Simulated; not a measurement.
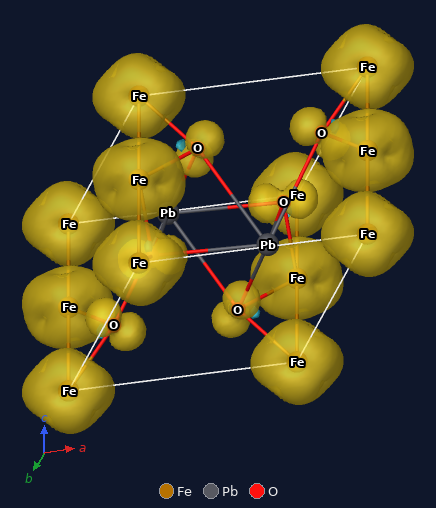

FePbO$_{3}$. Isosurfaces of the spin density (up minus down) at +0.03 (yellow) and −0.03 e/Å³ (cyan), seen at an oblique angle. Sticks mark near contacts.

Space group P6₃/mmc; a generated structure, not necessarily the stable one; spin-polarised.

Computed with DFT PBE, scalar-relativistic, plane waves, PAW.

Core electrons are frozen (PAW), and the valence fields are smoothed inside the atomic spheres.

### Which atoms carry the moments, and with what signs?

The spin density sits on Fe: +1.6 μB (×2) in one cell of 10 atoms, with smaller moments on other sites: O (up to +0.07 μB): parallel moments (a ferromagnetic arrangement) in this solution. The cell of the calculation (10 atoms) carries 4.0 μB of net spin moment.

The PBE cell relaxation behind this (10 atoms in its input) needed 2.3 min (wall time) on one thread of Intel Xeon Platinum 8488C (Sapphire Rapids), with a peak memory of 0.7 GiB. The host was shared with other jobs. The program was a development build.
